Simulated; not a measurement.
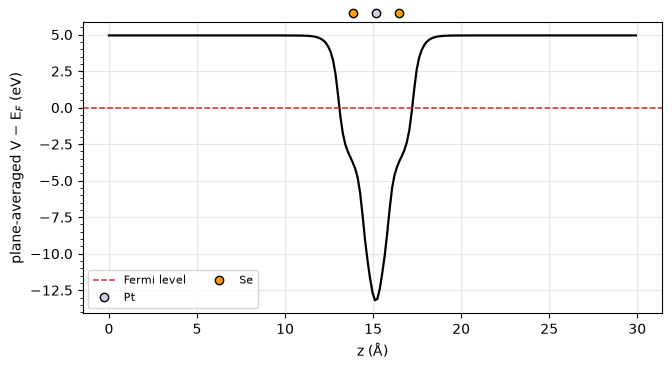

PtSe$_{2}$ (slab). Plane average of the electrostatic potential (local pseudopotential plus Hartree) felt by an electron across the slab. Circles mark the heights of the atoms.

Started from the 1T monolayer prototype, which need not be the ambient phase; changed on purpose from its base cell (shear xy strain +1.0%).

All numbers below come from DFT, PBE, plane waves, PAW.

Core electrons are frozen (PAW), and the valence fields are smoothed inside the atomic spheres.

```xyz
3
Lattice="3.7028 0.0185 0.0000 -1.8354 3.1974 0.0000 0.0000 0.0000 30.0621" Properties=species:S:1:pos:R:3 pbc="T T T"
Pt    0.0000    0.0000    9.0000
Se    0.0174    2.1378   10.3185
Se    1.8500    1.0782    7.6815
```

**How far above the Fermi level of the calculation is the vacuum level?**

4.9 eV. The slab has a gap, so where the Fermi level lies in it, or at its edge, is a convention, and this isn't a work function in the metallic sense.

**How thick is the slab, and how wide the vacuum?**

The outermost nuclei are 2.6 Å apart, in 3 atomic planes; the rest of the cell's height, 27.4 Å, is vacuum.

Timing: the PBE single point behind this (3 atoms in its input) took 16 s on 4 threads of Arm Neoverse V2, with a peak memory of 1 GiB. Command: `dft run input.yaml --threads 4 --pin off --max-ram 5529MiB --backend cpu --events-out ev --progress --plain --runs-dir out`. The host was shared, and the program was a development build.
